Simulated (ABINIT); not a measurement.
The ABINIT input:

```
ndtset 2

pp_dirpath "./"
pseudos "Ca.GGA_PBE-JTH.xml, O.GGA_PBE-JTH.xml"

acell 5.5446734847 5.5446734847 5.5446734847
rprim
     1.0000000000     0.0000000000     0.0000000000
     0.0000000000     1.0000000000     0.0000000000
     0.0000000000     0.0000000000     1.0000000000
ntypat 2
znucl 20 8
natom 2
typat 1 2
xcart
     0.0000000000     0.0000000000     0.0000000000
     1.4670574250     1.4670574250     1.4670574250 Angstrom
chkprim 0
chksymtnons 0
tolsym 1.0e-6

ecut 23.0
pawecutdg 45.0

ixc 11

occopt 3
tsmear 0.05 eV

nstep 100

iomode 3
prtwf 0
prteig 0
prtebands 0
enunit 2
prtden1 1

kptopt1 1
ngkpt1 9 9 9
nshiftk1 1
shiftk1 0.0 0.0 0.0
nband1 12
tolvrs1 1.0e-9

iscf2 -3
getden2 1
nband2 14
nbdbuf2 2
tolwfr2 1.0e-10
kptopt2 1
ngkpt2 13 13 13
nshiftk2 1
shiftk2 0.0 0.0 0.0
prtdos2 3
dosdeltae2 0.02 eV
natsph 2
iatsph 1 2
```

System: CsCl-type CaO, space group Pm-3m, 2 atoms in the cell, cell taken from the last step of an earlier PBE relaxation by this program, which needn't have reached its minimum.

Level of theory: PBE, JTH PAW PBE v2.0, no spin polarisation, no spin-orbit coupling, 9×9×9 k mesh in the self-consistent step, 626 eV cutoff, Fermi-Dirac smearing of 0.05 eV; code ABINIT.

What will the density of states look like?

There is a gap; over the k points computed it is 2.83 eV. By projected weight, the top eV of the valence band is O p almost alone (inside the spheres); the bottom eV of the conduction band is Ca d almost alone (inside the spheres). The gap is of charge-transfer type, from anion p to metal d states. The tallest peak in the window is at −2.1 eV; by projected weight it is O p almost alone (inside the spheres).

The density of states was taken on a 13×13×13 mesh. An odd mesh through Γ misses points on the zone boundary, where band edges often lie. LDA, GGA and most meta-GGA functionals understate gaps. The cell was built by a generator and needn't be a form met in nature.

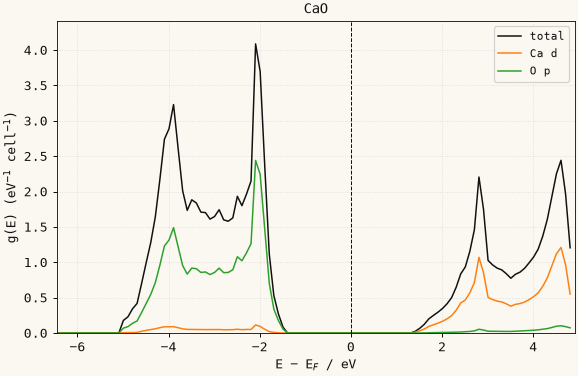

Density of states. Energies are counted from the Fermi level. The partial curves are projected inside atomic spheres; the rest of the total lies in parts that aren't drawn and between the spheres.

The ABINIT run behind this (2 atoms in its input) took 46 s of wall time on one thread of Arm Neoverse V2. Command: `abinit run.abi > log 2>&1`. The host was shared, so the time is rough.
